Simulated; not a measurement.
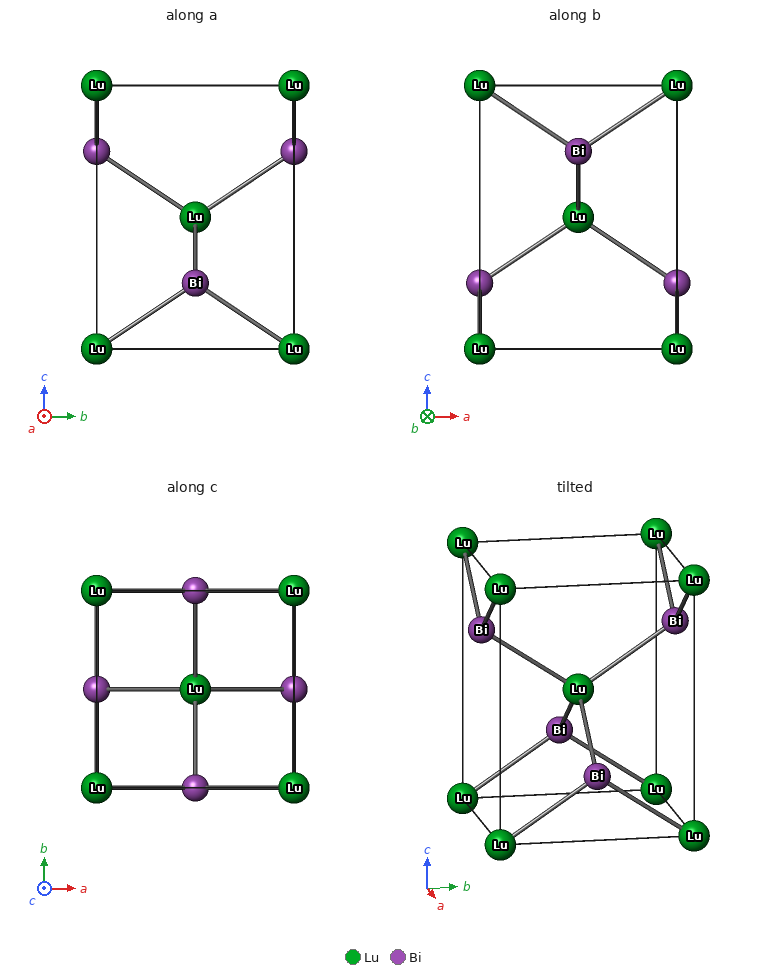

Ball-and-stick drawing of the structure, looking along the a axis, along the b axis, along the c axis and slightly off an axis. The box is the conventional unit cell; atoms on or close to its faces, edges and corners are drawn wherever they repeat.

Lattice parameters: a = 4.897 Å, b = 4.897 Å, c = 6.538 Å, α = 90.00°, β = 90.00°, γ = 90.00°.

**Put the structure into a table of Wyckoff sites.**

Space group I-4m2 (No. 119).
```csv
atom,site,x,y,z
Lu,2a,0.0000,0.0000,0.0000
Bi,2c,0.5000,0.0000,0.7500
```

The structure comes from a structure type filled with these elements by a generator (whether the compound takes this form wasn't checked). The cell was then strained or its atoms displaced on purpose. It went into a calculation with the program.

Time and hardware: the r2SCAN single point behind this (2 atoms in its input) took 12 s (wall time) on 4 threads (processor not recorded). The program was a development build.
